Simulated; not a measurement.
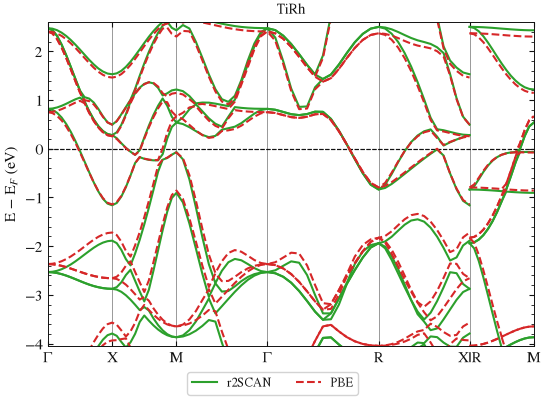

Band structures of TiRh, space group Pm-3m (No. 221), 2 atoms in the cell, by two methods on the same cell. Each is counted from its own Fermi level.

> How do the methods compare?

Both give a metal. The 6 bands that come within 1 eV of the Fermi level differ by 0.09 eV on average and by 0.26 eV at most (between R and X).

Settings. r2SCAN: DFT r2SCAN, scalar-relativistic, plane waves, PAW, no spin polarisation, 18×18×18 k mesh, 500 eV cutoff, Gaussian smearing of 0.1 eV. PBE: DFT PBE, scalar-relativistic, plane waves, PAW, no spin polarisation, 18×18×18 k mesh, 420 eV cutoff, Gaussian smearing of 0.1 eV.

The structure is an invented one, so it need not be a known or stable phase.

Timing: of two timed runs behind this (inputs of 2 atoms), the shorter needed 49 s of wall time and the longer 64 s, on one thread of Intel Xeon at 2.5 GHz (Skylake/Cascade Lake). The hosts were shared, so the times are rough. The program was a development build.
